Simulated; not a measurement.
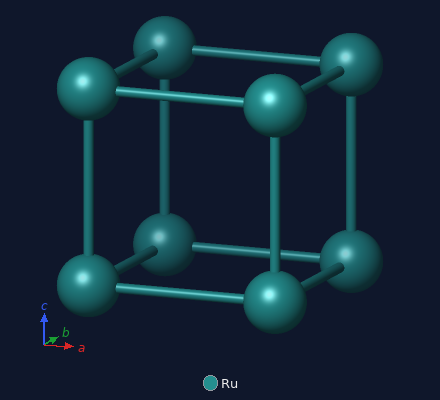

Ru (Pm-3m, No. 221): the input geometry of an electronic-structure calculation (not necessarily at equilibrium); the starting structure was generated, so it need not be a known form of this composition.

```cif
data_structure
_symmetry_space_group_name_H-M 'Pm-3m'
_symmetry_Int_Tables_number 221
_cell_length_a 2.4904
_cell_length_b 2.4904
_cell_length_c 2.4904
_cell_angle_alpha 90.000
_cell_angle_beta 90.000
_cell_angle_gamma 90.000
_cell_volume 15.45
loop_
_atom_site_label
_atom_site_type_symbol
_atom_site_symmetry_multiplicity
_atom_site_Wyckoff_symbol
_atom_site_fract_x
_atom_site_fract_y
_atom_site_fract_z
_atom_site_occupancy
Ru1 Ru 1 a 0.00000 0.00000 0.00000 1
```

> What will a projected-potential map along [001] show? Computed as the sum of neutral-atom potentials (tabulated electron scattering factors, B = 0.5 Å²) projected along the beam and smoothed by 0.25 Å; brighter is more positive. The display is stretched by a gamma of 0.6; percentages refer to the linear signal.

The columns repeat on a square net with a repeat of 2.49 Å (plane group p4mm). All columns are alike (Ru). The shortest distance between visible columns is 2.49 Å in projection. Along the beam the structure repeats every 2.49 Å (by the cell; the image doesn't show it).

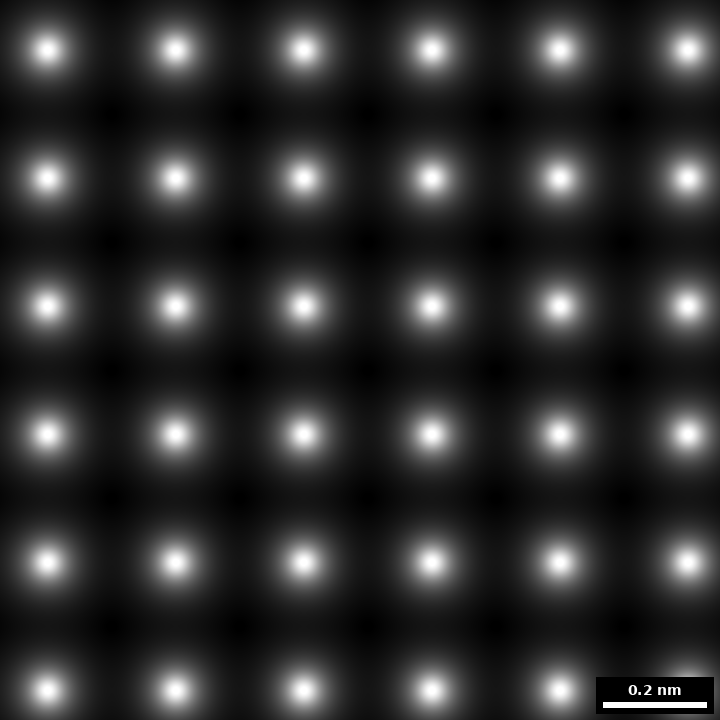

The simulated image.

> What mean inner potential do neutral atoms give for this crystal?

About 30 V (the sum of the forward scattering factors over the cell volume; bonding usually lowers the true value).

A run of the calculation behind this took 8.6 s of wall time on 2 threads of Intel Xeon Platinum 8488C (Sapphire Rapids), with a peak memory of 0.45 GiB. Launch command: `dft run input.yaml --threads 2 --pin off --max-ram 6144MiB --backend cpu --events-out ev --progress --plain --runs-dir out`. The host was shared, and the program was a development build.
